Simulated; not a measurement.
# Band-structure calculation of LaTaO$_{4}$ (part 2 of 2)

LaTaO$_{4}$ (6 atoms in the cell); DFT, r2SCAN+rVV10, plane waves, PAW, no spin polarisation; cutoff 500 eV, 6×6×6 k-mesh, Fermi–Dirac smearing of 0.03 eV. The structure was built on a prototype by a generator; it need not be a known phase. The geometry comes from this level: r2scan-rvv10.

Geometry of the input (Å; fractional positions):
```
-3.3550  3.3550  4.7634
3.3550  -3.3550  4.7634
3.3550  3.3550  -4.7634
La 0.2500  0.7500  0.5000
Ta 0.0000  0.0000  0.0000
O  0.1119  0.3366  0.2245
O  0.6634  -0.1121  0.7753
O  1.1121  0.8874  0.7755
O  0.1126  0.8881  0.2247
```

## File bands.tsv
```
# k_distance	band_0	band_1	band_2	band_3	band_4	band_5	band_6	band_7	band_8	band_9	band_10	band_11	band_12	band_13	band_14	band_15	band_16	band_17	band_18	band_19	band_20	band_21	band_22	band_23	band_24	band_25	band_26	band_27	band_28
# fermi_ev = 1.452026
# lock_threshold_ev = 1e-6
# [0, 0, 0] at k_distance = 0.000000
# [0, 0, 0.5] at k_distance = 0.662137
# [0.25, 0.25, 0.25] at k_distance = 0.991903
# [0, 0.5, 0] at k_distance = 1.460105
# [0.5, 0.5, -0.5] at k_distance = 2.032782
# [0.3740180145, 0.6259819855, -0.3740180145] at k_distance = 2.268722
# [-0.3740180145, 0.3740180145, 0.3740180145] at k_distance = 3.075421
# [-0.248036029, 0.248036029, 0.5] at k_distance = 3.311361
# [0.5, 0.5, -0.248036029] at k_distance = 4.118061
# levels_relative_to = fermi_ev
# free_energy_ev = -18485.432485
# largest_residual_norms_ev = 1.173e-3 2.813e-4 2.458e-4 2.684e-4 6.821e-4 8.204e-4 6.946e-4 8.116e-4 9.148e-4 6.687e-4 7.259e-4 7.916e-4 4.491e-4 7.604e-4 8.820e-4 7.548e-4 5.061e-4 5.300e-4 8.272e-4 8.508e-4 8.251e-4 4.941e-4 6.794e-4 7.108e-4 2.866e-3 2.070e-3 2.124e-3 3.839e-3 2.658e-3
0.000000	-69.915642	-36.047178	-36.047178	-36.047061	-32.600919	-19.320982	-19.316563	-19.316563	-19.032302	-15.215135	-15.215135	-15.205573	-5.065118	-5.065118	-5.056806	-4.652303	-4.600167	-4.595305	-2.711427	-2.711427	-2.707194	-2.575205	-2.572250	-2.572250	2.359937	3.363772	3.364680	3.761943	3.761943
0.662137	-69.915635	-36.047658	-36.047191	-36.047070	-32.599242	-19.708253	-19.318491	-19.312041	-18.515207	-15.369076	-15.227663	-15.218880	-5.007759	-4.796170	-4.670612	-4.659543	-4.366078	-4.045862	-3.429626	-3.364767	-3.360238	-3.000912	-2.514716	-2.514240	3.630349	3.634433	3.706800	3.803308	3.805991
0.991903	-69.915635	-36.047655	-36.047195	-36.047066	-32.599243	-19.708219	-19.318499	-19.312087	-18.515204	-15.368274	-15.228491	-15.218893	-4.962224	-4.802932	-4.717947	-4.636685	-4.257824	-4.243195	-3.550844	-3.274113	-3.260806	-2.826714	-2.661108	-2.538554	3.656629	3.666639	3.673498	3.718752	3.804501
1.460105	-69.915636	-36.047516	-36.047176	-36.047088	-32.599659	-19.647181	-19.317709	-19.314763	-18.608489	-15.333039	-15.221620	-15.215098	-4.957589	-4.953756	-4.909731	-4.432438	-4.359752	-4.359350	-3.297768	-3.283473	-3.281950	-2.571910	-2.555301	-2.553488	3.394385	3.667519	3.669580	3.783900	3.796366
2.032782	-69.915635	-36.047538	-36.047189	-36.047189	-32.599236	-19.712913	-19.313034	-19.313034	-18.513878	-15.361254	-15.228076	-15.228076	-5.005037	-4.790434	-4.669311	-4.669311	-4.365581	-4.039918	-3.434670	-3.366751	-3.366751	-2.998520	-2.509891	-2.509891	3.625721	3.628510	3.705863	3.803573	3.803573
2.268722	-69.915635	-36.047564	-36.047186	-36.047155	-32.599276	-19.706546	-19.313972	-19.313546	-18.522229	-15.359615	-15.227028	-15.226161	-4.974944	-4.798946	-4.773899	-4.559261	-4.354772	-4.188072	-3.502673	-3.331341	-3.215941	-2.888461	-2.610748	-2.511508	3.608184	3.645596	3.727778	3.747527	3.801198
3.075421	-69.915635	-36.047564	-36.047186	-36.047155	-32.599276	-19.706546	-19.313972	-19.313546	-18.522229	-15.359615	-15.227028	-15.226161	-4.974944	-4.798946	-4.773899	-4.559261	-4.354772	-4.188072	-3.502673	-3.331341	-3.215941	-2.888461	-2.610748	-2.511508	3.608184	3.645596	3.727778	3.747527	3.801198
3.311361	-69.915635	-36.047605	-36.047185	-36.047125	-32.599240	-19.710540	-19.315826	-19.312545	-18.514542	-15.364534	-15.227878	-15.224130	-4.960285	-4.798037	-4.727883	-4.632958	-4.258599	-4.239951	-3.554146	-3.278092	-3.261359	-2.823420	-2.659680	-2.536422	3.657882	3.664649	3.669453	3.718916	3.801801
4.118061	-69.915635	-36.047605	-36.047185	-36.047125	-32.599240	-19.710540	-19.315826	-19.312545	-18.514542	-15.364534	-15.227878	-15.224130	-4.960285	-4.798037	-4.727883	-4.632958	-4.258599	-4.239951	-3.554146	-3.278092	-3.261359	-2.823420	-2.659680	-2.536422	3.657883	3.664649	3.669453	3.718916	3.801800
```

## File rho_z.tsv
```
# z_ang	rho[e/angstrom^3]
# format = dft-planar-average/11
# lattice	-3.354955297	3.354955297	4.763370416
# lattice	3.354955297	-3.354955297	4.763370416
# lattice	3.354955297	3.354955297	-4.763370416
# sites	6
# site	57	3.354955297	0.000000000	2.381685208
# site	73	0.000000000	0.000000000	0.000000000
# site	8	1.507150864	-0.000570431	1.066856768
# site	8	-0.000570431	5.202759731	-1.066856768
# site	8	1.847804434	3.355525728	5.830227185
# site	8	3.355525728	-1.847804434	3.696513648
0.000000	2.250376e-1
0.112053	2.253550e-1
0.224106	2.260460e-1
0.336159	2.264857e-1
0.448212	2.262235e-1
0.560265	2.258052e-1
0.672318	2.272247e-1
0.784371	2.332400e-1
0.896424	2.457432e-1
1.008477	2.644170e-1
1.120530	2.866346e-1
1.232583	3.083849e-1
1.344636	3.254551e-1
1.456689	3.343889e-1
1.568742	3.330666e-1
1.680795	3.209439e-1
1.792848	2.991397e-1
1.904901	2.704360e-1
2.016954	2.389395e-1
2.129007	2.091698e-1
2.241060	1.847378e-1
2.353113	1.672163e-1
2.465166	1.559634e-1
2.577219	1.491164e-1
2.689272	1.449360e-1
2.801325	1.423961e-1
2.913378	1.409397e-1
3.025431	1.401716e-1
3.137484	1.398259e-1
3.249537	1.397309e-1
3.361590	1.397264e-1
3.473643	1.397309e-1
3.585696	1.398259e-1
3.697749	1.401716e-1
3.809802	1.409397e-1
3.921855	1.423961e-1
4.033908	1.449360e-1
4.145961	1.491164e-1
4.258014	1.559634e-1
4.370067	1.672163e-1
4.482120	1.847378e-1
4.594173	2.091698e-1
4.706226	2.389395e-1
4.818279	2.704360e-1
4.930332	2.991397e-1
5.042385	3.209439e-1
5.154438	3.330666e-1
5.266491	3.343889e-1
5.378544	3.254551e-1
5.490597	3.083849e-1
5.602650	2.866346e-1
5.714703	2.644170e-1
5.826756	2.457432e-1
5.938809	2.332400e-1
6.050862	2.272247e-1
6.162915	2.258052e-1
6.274968	2.262235e-1
6.387021	2.264857e-1
6.499074	2.260460e-1
6.611127	2.253550e-1
```

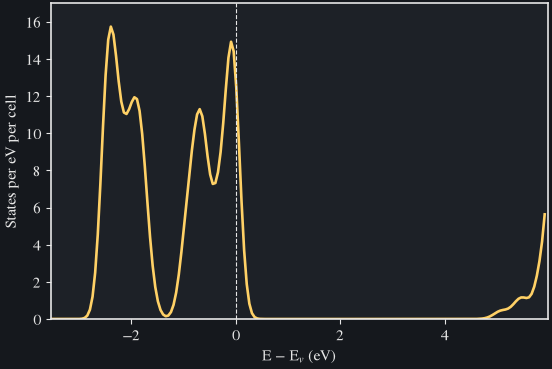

Fig. 1: Density of states (the curve is built from the levels of the k mesh with Gaussians 0.3 eV wide, which also blur the band edges), with energies from the valence-band top. There is a gap of 4.87 eV on the k-point mesh. Small ripples come from the finite k-point mesh.

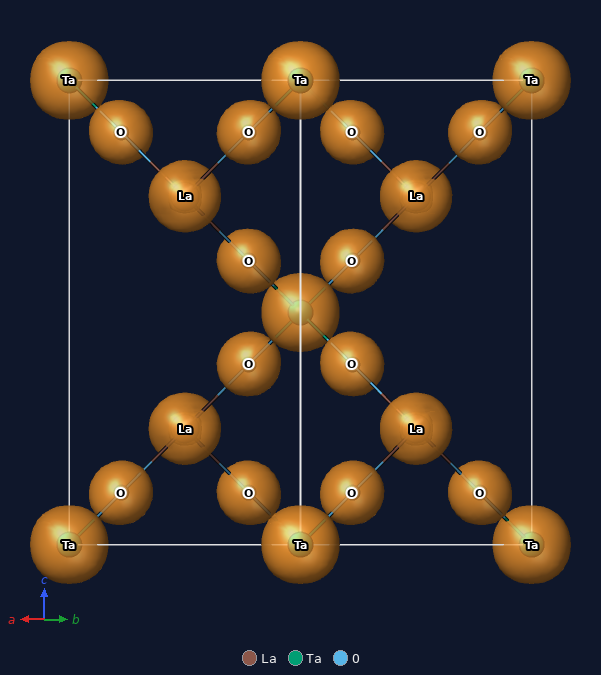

Fig. 2: Isosurface of the valence charge density (pseudo) at 1.5 e/Å³ (orange), seen along [110]. Sticks mark near contacts. The outline is the cell set on symmetry axes. At this value the density breaks into separate islands; it holds about 50 % of the electrons treated as valence (semicore included). It is pinched off along the Ta–O (1.85 Å) and La–O (2.27 Å) contacts. On the grid the lowest density along these lines, outside the cores, is 1.2 e/Å³ (Ta–O, 1.85 Å) and 0.54 e/Å³ (La–O, 2.27 Å). In a PAW calculation such maps are meaningful between the atoms, not at the nuclei.

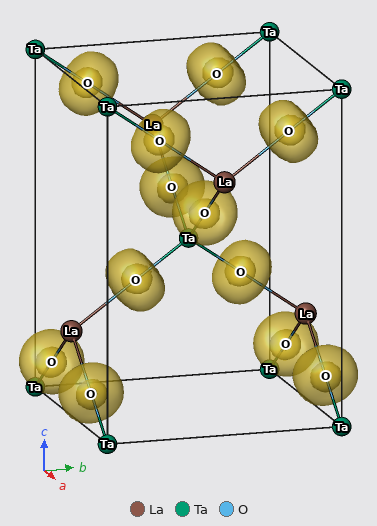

Fig. 3: Isosurface of the ELF at 0.75 (yellow), seen slightly off an axis. Core shells and regions of very low density are left out. Sticks mark near contacts. The outline is the cell set on symmetry axes. Along the contacts the grid gives the following. Ta–O (1.85 Å): the ELF peaks at about 0.80 in the valence shell of O, 0.6 Å from its nucleus, and drops to about 0.25 between the two atoms. La–O (2.27 Å): the ELF peaks at about 0.85 in the valence shell of O, 0.6 Å from its nucleus, and drops to about 0.20 between the two atoms.

## Summary

```csv
quantity,value
outcome,converged
space group (tolerance 0.01 Å),I-4m2 (119)
electrons treated,48
free energy,−18485.4325 eV
Fermi energy,1.452 eV
gap on the k-point mesh,4.87 eV
pressure,−0.01 GPa
largest force (length of the vector),0.001 eV/Å
hardware,"2 threads of AMD EPYC (Zen 3), 32 GiB of memory available, shared host"
wall time,47 s (CPU time 92 s)
peak memory,1.5 GiB
```

## Remarks

Warnings of the run: the exchange-correlation potential is rough where the density is thin. Spin–orbit coupling is left out, which matters for Ta.
